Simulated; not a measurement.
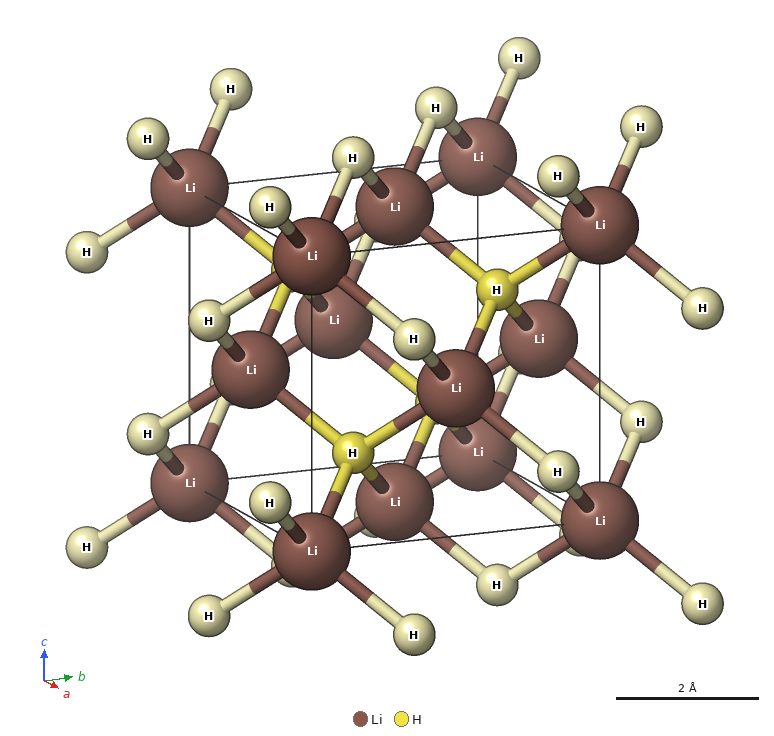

The structure above is drawn in ball-and-stick style and viewed slightly off an axis. Atoms at the boundary of the drawn cell (a repeat of the simulation cell) (the box) are drawn once for each face, edge or corner they touch. Bonded neighbours in the next cells are drawn too, in fainter colours.

LiH, a = 4.290 Å, b = 4.432 Å, c = 4.290 Å, α = 90.00°, β = 90.00°, γ = 90.00°. Strictly the space group is I-4m2 (No. 119, within 0.01 Å). It is a distorted form of a face-centred cubic structure, space group F-43m (No. 216) within 0.25 Å: zinc blende (sphalerite type). Starting structure: a structure type filled with these elements by a generator (whether the compound takes this form wasn't checked). The cell was then strained or its atoms displaced on purpose. It was run through an electronic-structure code as a DFT input.

This one geometry was computed with an electronic-structure code (DFT, plane waves, PAW) at three levels of theory: r2SCAN, HSE06 and PBE. It was relaxed with r2SCAN and then strained.

### How does the band gap change with the level of theory?

PBE: a gap of 4.09 eV, indirect; r2SCAN: a gap of 4.61 eV, indirect; HSE06: a gap of 5.13 eV, indirect.

### Collect the results in a table.

| level | cutoff (eV) | k-mesh of the run's cell | gap (eV) | pressure (GPa) |
| --- | --- | --- | --- | --- |
| r2SCAN | 500 | 10×10×10 | 4.61 | -0.8 |
| HSE06 | 420 | 8×8×8 | 5.13 | -1.2 |
| PBE | 420 | 10×10×10 | 4.09 | -0.9 |

Gaps are taken on the k-mesh, the band path or extra points of each run.

Wall time of the runs with 2 atoms in the input: PBE single point, 1.2 s; r2SCAN single point, 2.2 s; HSE06 single point, 26 s. They ran on 4 threads (processor not recorded). Launch command: `dft run input.yaml --threads 4 --pin off --max-ram 3686MiB --backend cpu --events-out ev --progress --plain --runs-dir out`. Each time covers all that its run computed. The program was a development build.
